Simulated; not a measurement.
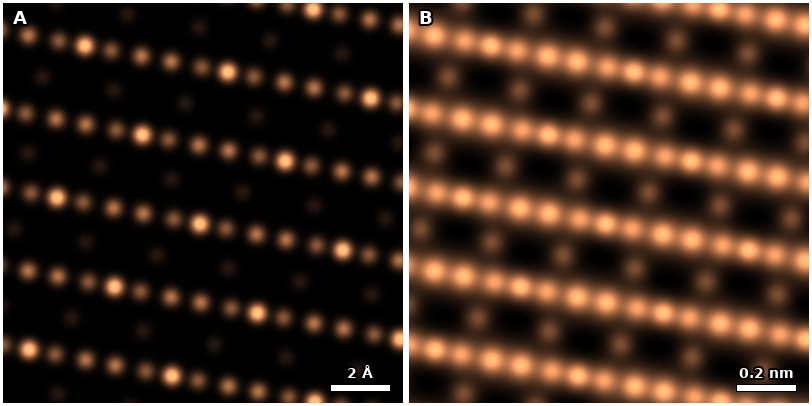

Two simulated images of the same area of Ca2CuCl2O2 (I4/mmm, No. 139) along [111], with a probe of 0.50 Å. One is incoherent Z contrast (Z^1.7 per atom), the other the projected potential of neutral atoms blurred by the probe (iDPC-like, thin sample). Brightness is counted from the darkest point of the image. Structure: coordinates from a relaxation with DFT, PAW plane waves, pbesol; the starting structure was generated, so it need not be a known form of this composition.

**Which panel is which, and how can one tell?**

A is the Z-contrast image and B the potential image. The columns of 1 O per repeat reach about 11 % of the brightest peak (1 Cu) in A but about 38 % in B, mainly since the potential grows much more slowly with atomic number.

Run time: the run behind this (7 atoms in its input) took 52 s on 2 threads (processor not recorded). Command: `dft run input.yaml --threads 2 --pin off --max-ram 2560MiB --backend cpu --events-out ev --progress --plain --runs-dir out`. The program was a development build.
